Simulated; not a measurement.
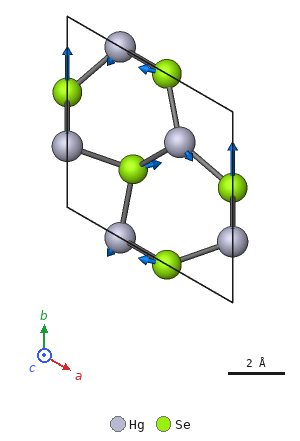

One vibrational mode of crystalline HgSe (a generated structure) at the zone centre. Displacements are drawn as blue arrows; their common scale and sign are arbitrary. A ball-and-stick model of the cell of the calculation, seen along the c axis.

All numbers below come from DFT PBE, scalar-relativistic, plane waves, PAW.

Input file:
```yaml
crystal:
  lattice:
    - [6.8290089861, 2.87e-08, 0.0]
    - [-3.4145045179, 5.9140952503, 0.0]
    - [0.0, 0.0, 4.4058641664]
  atoms:
    - { symbol: Hg, position: [0.6804159649, 0.6804159649, 0.0] }
    - { symbol: Hg, position: [0.3195840351, 0.0, 0.3333333333] }
    - { symbol: Hg, position: [0.0, 0.3195840351, 0.6666666667] }
    - { symbol: Se, position: [0.0, 0.6020283258, 0.1666666667] }
    - { symbol: Se, position: [0.3979716742, 0.3979716742, 0.5] }
    - { symbol: Se, position: [0.6020283258, 0.0, 0.8333333333] }
basis:
  ecutwfc: 420
kpoints:
  mp_grid: { grid: [6, 6, 10] }
hamiltonian:
  xc: pbe
scf:
  occupations: { method: fermi_dirac, width: 0.15 }
output:
  eigenvalues: true
phonons:
  method: dfpt
  eigenvectors: true
  qmesh: [1, 1, 2]
  temperatures: { t_max: 1000, t_step: 100 }
  qpath:
    path:
      - [[0.0, 0.0, 0.0], [0.5, 0.0, 0.0], [0.33333333, 0.33333333, 0.0], [0.0, 0.0, 0.0], [0.0, 0.0, 0.5], [0.5, 0.0, 0.5], [0.33333333, 0.33333333, 0.5], [0.0, 0.0, 0.5]]
      - [[0.5, 0.0, 0.5], [0.5, 0.0, 0.0]]
      - [[0.33333333, 0.33333333, 0.5], [0.33333333, 0.33333333, 0.0]]
    npoints: 8
```

Command:
```bash
dft run input.yaml --threads 4 --pin off --max-ram 8192MiB --backend cpu --events-out ev --progress --plain --runs-dir out
```

The frequencies depend somewhat on the k-mesh and the smearing.

Describe the mode and give its frequency.

This is the E mode (doubly degenerate; one member of the set is drawn) at 5.02 THz, optical level 9 of 10, counted from below, infrared- and Raman-active by symmetry. The kinetic energy is shared as Se 72 %, Hg 28 %. In this calculation the crystal has no gap, so free carriers would screen its infrared response.

Timing: the PBE phonon run behind this took 9.1 min (wall time) on 4 threads of Arm Neoverse V2, with a peak memory of 4.4 GiB. The host was shared, and the program was a development build.
